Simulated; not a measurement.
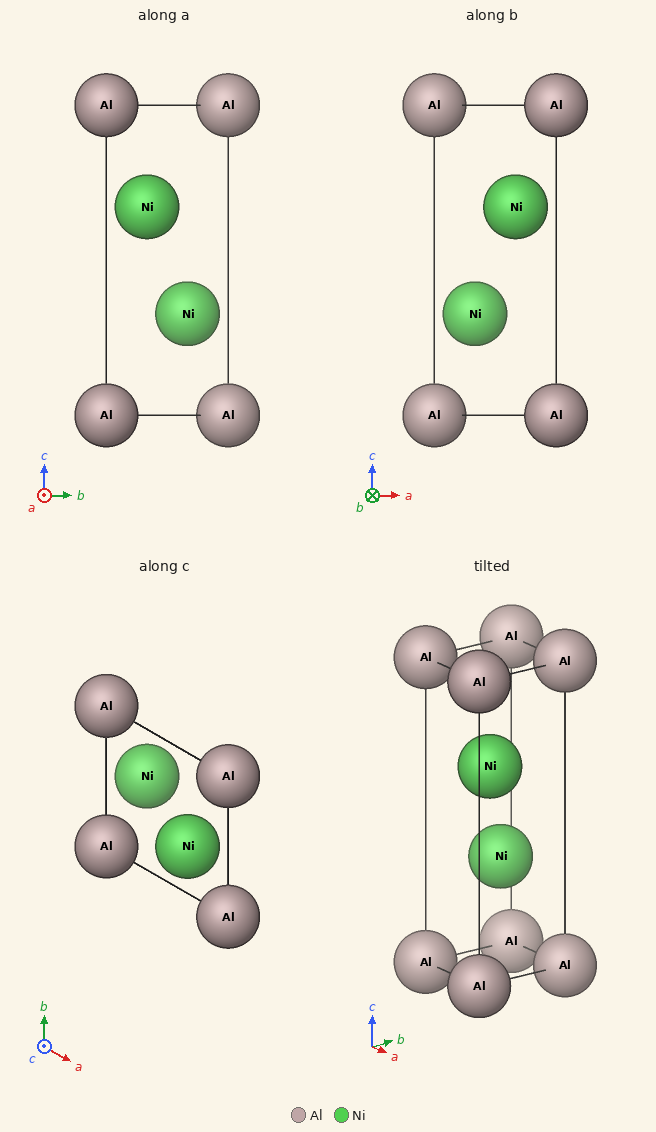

This spheres-only model is shown along the a axis, along the b axis, along the c axis and slightly off an axis. Lines trace the edges of the conventional unit cell.

Lattice parameters: a = 2.658 Å, b = 2.658 Å, c = 5.863 Å, α = 90.00°, β = 90.00°, γ = 120.00°. Put a along x and b in the xy plane.

**Transcribe the picture into a POSCAR file, with free fractional coordinates to two decimals.**

```
Al Ni
1.0
     2.658    0.000    0.000
    -1.329    2.302    0.000
     0.000    0.000    5.863
Al Ni
1 2
Direct
  0.00 0.00 0.00
  0.3333 0.6667 0.33
  0.6667 0.3333 0.67
```

It goes back to a structure type filled with these elements by a generator (whether the compound takes this form wasn't checked). Atoms and cell were optimised with the program, DFT PBE, scalar-relativistic, plane waves, PAW.

The PBE cell relaxation behind this (3 atoms in its input) took 2 min on one thread (processor not recorded). Command: `dft run input.yaml --threads 1 --pin off --max-ram 2560MiB --backend cpu --events-out ev --progress --plain --runs-dir out`. The program was a development build.
